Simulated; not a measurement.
# Calculations on AcClO

### Relaxation

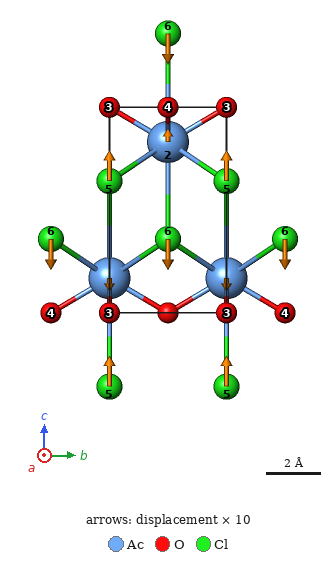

This is a relaxation of crystalline AcClO (built on the PbFCl type). The starting structure is drawn; orange arrows show the displacements (the part carried along by the change of the cell is left out), 10 times their true length.

Style: ball-and-stick. Shown: the cell of the calculation, along the a axis.

Case: volume × 1.100.

Theory: DFT PBE, scalar-relativistic, plane waves, PAW.

Input file:
```yaml
crystal:
  lattice:
    - [4.3463919145, 0.0, 0.0]
    - [0.0, 4.3463919145, 0.0]
    - [0.0, 0.0, 7.6305763974]
  atoms:
    - { symbol: Ac, position: [0.5, 0.0, 0.1685859916] }
    - { symbol: Ac, position: [0.0, 0.5, 0.8314140084] }
    - { symbol: O, position: [0.0, 0.0, 0.0] }
    - { symbol: O, position: [0.5, 0.5, 0.0] }
    - { symbol: Cl, position: [0.5, 0.0, 0.6409696185] }
    - { symbol: Cl, position: [0.0, 0.5, 0.3590303815] }
basis:
  ecutwfc: 600
  ecutrho_ratio: 5
kpoints:
  mp_grid: { grid: [6, 6, 4] }
hamiltonian:
  xc: pbe
scf:
  occupations: { method: gaussian, width: 0.05 }
output:
  forces: true
  stress: true
  eigenvalues: true
relax:
  f_tol: 0.01
  max_steps: 40
  cell: { stress_tol: 0.1, fix: [volume] }
```

Launched with:
```bash
dft run input.yaml --threads 4 --pin off --max-ram 8192MiB --backend cpu --events-out ev --progress --plain --runs-dir out
```

Describe the change and its energy.

Over 4 accepted moves (6 points after the start) the energy falls by 4.4 meV per atom. The largest force component goes from 0.32 to 0.0082 eV/Å. Pressure: −4.65 GPa at the start and −2.27 GPa at the end. The line search rejected the trial step at point 1 of the run, counted from 0. At 1 point the geometry stayed and the basis and grid were re-selected for the new cell (energy shift of less than 0.05 meV per atom at most each time). The largest moves relative to the cell, 0.12 Å, are those of Cl5 and Cl6. Cl6 goes along −c. By element the largest moves are Cl 0.12 Å, Ac 0.05 Å. O stays in place. The drawn cell changes at constant volume: a = b 4.346 → 4.262 Å (−2.0 %), c 7.631 → 7.937 Å (+4.0 %). Among the contacts that change: Ac1–Cl5 3.605 → 3.916 Å, Ac1–Cl6 3.400 → 3.342 Å, Ac1–O3 2.525 → 2.490 Å, Ac1–Cl5 (another image) 4.026 → 4.022 Å. The space group stays P4/nmm (No. 129). The run took 17 s on 4 threads of AMD EPYC 9R45 96-Core Processor (Zen 5), on a shared host, peak memory 1 GiB.

### Relaxation

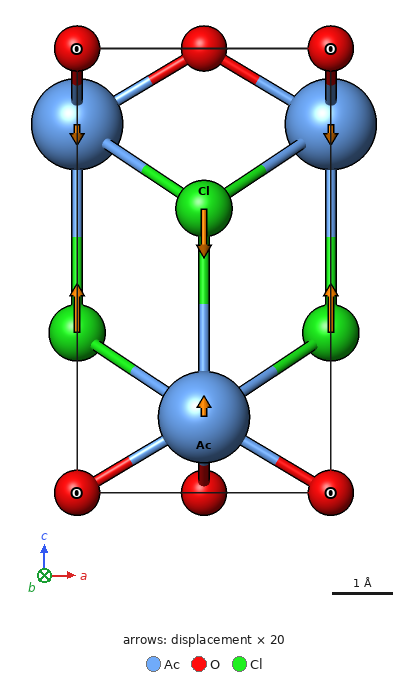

A relaxation of a crystal of AcClO (built on the PbFCl type) (coarse preliminary run). The starting structure is drawn; orange arrows show the displacements (the part carried along by the change of the cell is left out), 20 times their true length.

A ball-and-stick model of the cell of the calculation, seen along the b axis.

Case: volume 22.673 Å^3/atom.

Method: DFT PBE, scalar-relativistic, plane waves, PAW. Settings: plane-wave cutoff 600 eV; k-point mesh 4 × 4 × 4; occupations gaussian; smearing width 0.05 eV; no spin polarisation; cell relaxed at fixed volume; force threshold 0.01 eV/Å; at most 40 steps.

Atoms of which element are displaced furthest, and by how much?

Chlorine: up to 0.043 Å, against 0.019 Å for actinium.

What happened in the run?

The largest moves relative to the cell, 0.043 Å, are those of Cl atoms. Largest moves by element: Cl 0.043 Å, Ac 0.019 Å. O stays in place. The drawn cell changes at constant volume: a = b 4.267 → 4.305 Å (+0.9 %), c 7.472 → 7.340 Å (−1.8 %). Near-neighbour distances that change, for instance: Ac–Cl 3.509 → 3.386 Å, Ac–Cl 3.334 → 3.358 Å, Ac–O 2.484 → 2.499 Å, Ac–Cl 3.963 → 3.955 Å. The space group stays P4/nmm (No. 129). The energy falls by 1.7 meV per atom in 4 accepted moves (6 points after the start). Largest force component: 0.18 eV/Å at the start, 0.00058 eV/Å at the end. The pressure goes from −1.14 to −2.02 GPa. The line search rejected the trial step at point 1 of the run, counted from 0. At 1 point the geometry stayed and the basis and grid were re-selected for the new cell (energy shift of less than 0.05 meV per atom at most each time).

### Distortion

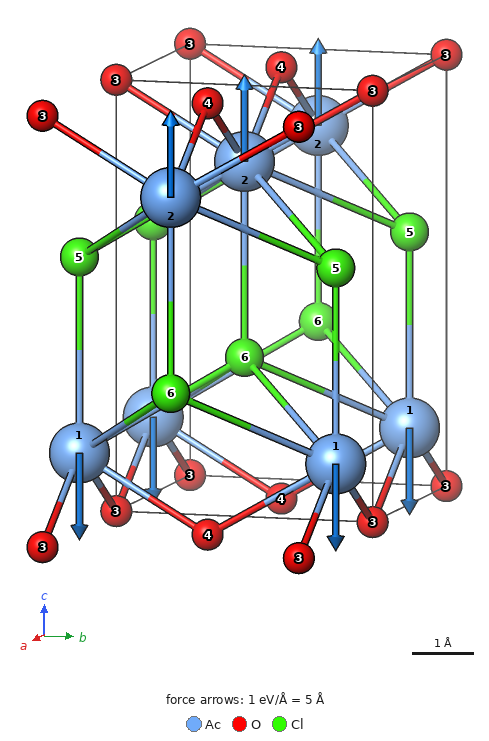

A changed version of crystalline AcClO (built on the PbFCl type), with the computed forces as blue arrows. Besides, the cell is strained by +2.9 % along b, +0.1 % along c, −0.1 % along a (volume +2.9 %). Style: ball-and-stick. Shown: the cell of the calculation, repeated 2 × 1 × 1 with one cell outlined, slightly off an axis.

Theory: DFT PBE, scalar-relativistic, plane waves, PAW. Settings: plane-wave cutoff 600 eV; k-point mesh 6 × 6 × 4; occupations gaussian; smearing width 0.05 eV; no spin polarisation.

> Describe the distortion and the response.

The atoms keep their fractional coordinates. No relaxation follows. Some distances before and after: Ac–O 2.485 → 2.485 to 2.540 Å, Ac–Cl 3.324 → 3.363 Å. The space group (tolerance 0.01 Å) goes from P4/nmm (No. 129) to Pmmn (No. 59). The energy rises by 7.9 meV per atom. The pressure goes from −0.1 to −2.3 GPa. The principal stresses (compression positive) are −1.5 GPa along a, −1.7 GPa along c, −3.7 GPa along b. The largest forces, 0.29 eV/Å, act on Ac1 and Ac2; on Ac1 it points along −c.
